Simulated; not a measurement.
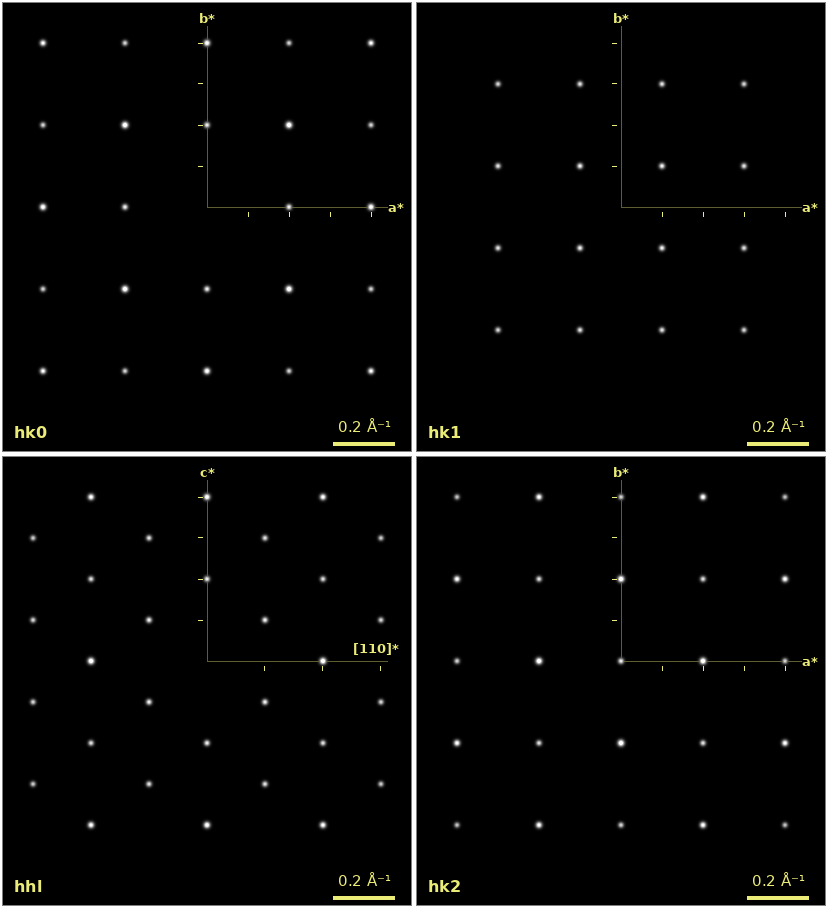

Four undistorted layers of reciprocal space, calculated for a single crystal (X-rays, kinematic |F|², B = 0.5 Å²). Tick marks count the reciprocal lattice steps of the conventional cell along each axis.

The compound is TbMg3. Structure: the input geometry of an electronic-structure calculation (not necessarily at equilibrium).

Read the reciprocal cell and give the direct cell.

Answer. a* = 0.137, b* = 0.137, c* = 0.137 Å⁻¹; the cell is cubic with a = 7.32 Å.

List the systematic absences.

Answer. Reflections are present only under these conditions. hkl: h + k = 2n, h + l = 2n; hk0: h = 2n, k = 2n; hhl: h + l = 2n; h00: h = 2n. The lattice is face-centred (F).

Which space groups fit?

Answer. The intensities have Laue symmetry m-3m (the hk0 layer shows 4mm, hk1 shows 4mm). With these conditions the candidates are F432 (No. 209), F-43m (No. 216), Fm-3m (No. 225). Diffraction geometry alone does not choose among them; the structure has Fm-3m.

Cost: the PBEsol single point behind this (4 atoms in its input) took 17 s on 4 threads (processor not recorded). Launch command: `dft run input.yaml --threads 4 --pin off --max-ram 4096MiB --backend cpu --events-out ev --progress --plain --runs-dir out`. The program was a development build.
